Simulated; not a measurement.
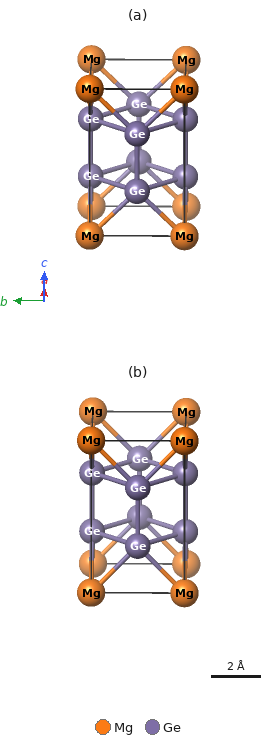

The structure of crystalline MgGe₄ (a generated structure, set up in P4/mmm) before (top) and after (bottom) a relaxation, at one scale.

A ball-and-stick model of the cell of the calculation, seen from a free direction.

Computed with an electronic-structure code, DFT PBE+D3(BJ), scalar-relativistic, plane waves, PAW.

Input file:
```yaml
crystal:
  lattice:
    - [3.9314681211, 0.0, 0.0]
    - [0.0, 3.9314681211, 0.0]
    - [0.0, 0.0, 6.40272959]
  atoms:
    - { symbol: Mg, position: [0.0, 0.0, 0.0] }
    - { symbol: Ge, position: [0.0, 0.5, 0.6954993486] }
    - { symbol: Ge, position: [0.5, 0.0, 0.6954993486] }
    - { symbol: Ge, position: [0.0, 0.5, 0.3045006514] }
    - { symbol: Ge, position: [0.5, 0.0, 0.3045006514] }
basis:
  ecutwfc: 420
kpoints:
  mp_grid: { grid: [10, 10, 6] }
hamiltonian:
  xc: pbe
  dispersion: d3bj
scf:
  occupations: { method: gaussian, width: 0.1 }
output:
  forces: true
  stress: true
  eigenvalues: true
relax:
  adjacent_minimum: "off"
  f_tol: 0.01
  max_steps: 80
  cell: { stress_tol: 0.05 }
```

Run as
```bash
dft run input.yaml --threads 1 --pin off --max-ram 2560MiB --backend cpu --events-out ev --progress --plain --runs-dir out
```

### Describe what moved and what it gained.

The largest moves relative to the cell, 0.023 Å, are those of Ge2, Ge3, Ge4 and Ge5. Ge4 goes along +c. Mg stays in place. Cell: a = b 3.931 → 3.871 Å (−1.5 %), c 6.403 → 6.638 Å (+3.7 %). Volume +0.5 %. Among the contacts that change: Mg1–Ge2 2.769 → 2.815 Å, Ge2–Ge4 2.503 → 2.550 Å, Ge2–Ge3 2.780 → 2.737 Å. The space group stays P4/mmm (No. 123). After 4 accepted moves (6 points after the start) the energy has fallen by 7.5 meV per atom. The largest force component goes from 0.045 to 0.00038 eV/Å. The pressure goes from 0.39 to 0.00 GPa. The line search rejected the trial step at point 2 of the run, counted from 0. At 1 point the geometry stayed and the basis and grid were re-selected for the new cell (energy shift of less than 0.05 meV per atom at most each time). The run took 4 min on 1 thread of Intel(R) Xeon(R) Processor @ 2.50GHz (Skylake/Cascade Lake), with other jobs on the host, peak memory 0.55 GiB.
